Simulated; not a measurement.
## Electronic structure of TaO2 in real space

The calculation's input:

```
crystal:
  lattice:
    - [3.0460232017, 0.0, 0.0]
    - [-1.5230116009, 2.6379334732, 0.0]
    - [0.0, 0.0, 9.59652208]
  atoms:
    - { symbol: Ta, position: [0.6666666667, 0.3333333333, 0.765959419] }
    - { symbol: Ta, position: [0.3333333333, 0.6666666667, 0.234040581] }
    - { symbol: O, position: [0.3333333333, 0.6666666667, 0.8803753333] }
    - { symbol: O, position: [0.0, 0.0, 0.6505426574] }
    - { symbol: O, position: [0.6666666667, 0.3333333333, 0.1196246667] }
    - { symbol: O, position: [0.0, 0.0, 0.3494573426] }
basis:
  ecutwfc: 420
kpoints:
  mp_grid: { grid: [12, 12, 4] }
hamiltonian:
  xc: pbe
  dispersion: d3bj
scf:
  occupations: { method: gaussian, width: 0.1 }
output:
  forces: true
  stress: true
  eigenvalues: true
  write_density: true
  write_potential: true
  elf: true
  volumetric_format: npy
relax:
  adjacent_minimum: "off"
  f_tol: 0.01
  max_steps: 80
  cell: { stress_tol: 0.05 }
```

Command:

```sh
dft run input.yaml --threads 1 --pin off --max-ram 2560MiB --backend cpu --events-out ev --progress --plain --runs-dir out
```

Below, planes, directions and counts refer to the conventional cell (a = 3.03 Å, b = 3.03 Å, c = 9.82 Å, α = 90.00°, β = 90.00°, γ = 120.00°).

The fields are those of the run's last geometry, not of the input's.

Space group P-3m1; a structure generated by program, which may or may not match a known phase.

The calculation used DFT PBE+D3(BJ), scalar-relativistic, plane waves, PAW.

In a PAW calculation such maps are meaningful between the atoms, not at the nuclei.

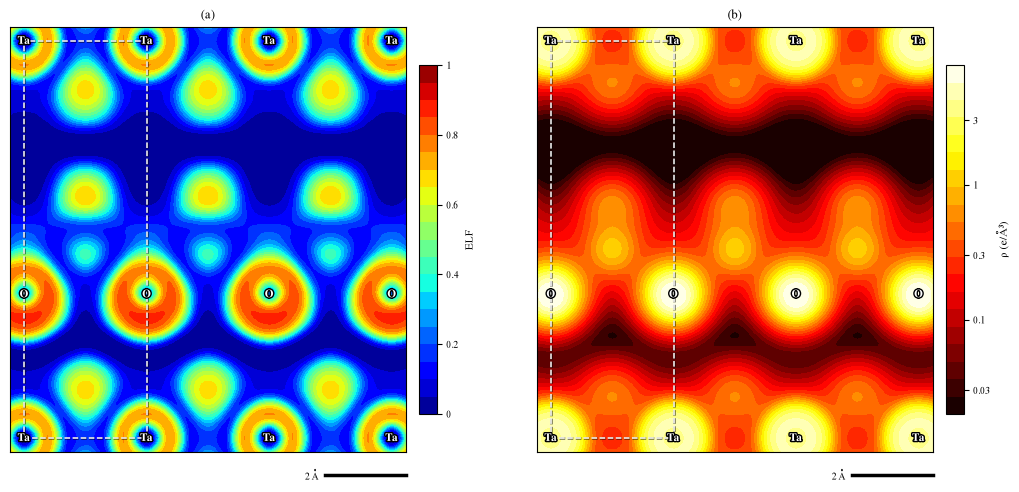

Figure 1. (a) ELF; (b) valence electron density on the (010) plane of the conventional cell.

Read the bonding off the picture.

Atoms in the plane: Ta and O. Atoms just off the plane (Ta, 0.9 Å away and O, 0.9 Å away) can leave unmarked features too. Ta–Ta (3.03 Å): the density is about 0.25 e/Å³ at the midpoint; the ELF is about 0.15 at the midpoint: no shared electron pair shows on this line. Between the atoms the lowest density in this plane is 0.006 e/Å³. The features right at Ta lie inside the PAW spheres, where the map follows smoothed inner orbitals and isn't to be read closely.

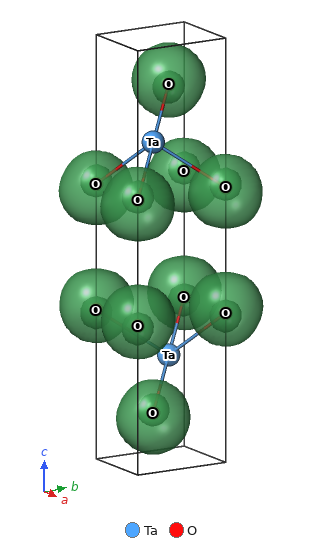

Figure 2. Isosurface of the electron localisation function at 0.7 (green), seen slightly off an axis. Only the valence region is drawn (cores and ρ < 0.01 e/Å³ removed). Sticks mark near contacts.

Where are the electrons localised?

The surface consists of four regions wrapped around O (the valence shell of each), counted in one cell of 6 atoms. Regions shared between cells count once.


Ta–O (2.08 Å): the ELF peaks at about 0.80 in the valence shell of O, 0.6 Å from its nucleus, and drops to about 0.20 between the two atoms: no localised pair shows between them.

Does the calculation make it a metal, or give it a gap?

It has no gap at the Fermi level in this calculation; for some compounds with open d or f shells that is a failure of the functional, or of the magnetic order tried, and not a property.

Timing: the PBE+D3(BJ) cell relaxation behind this (6 atoms in its input) took 79 s of wall time on one thread of Intel Xeon at 2.7 GHz, with a peak memory of 0.47 GiB. The host was shared with other jobs. The program was a development build.
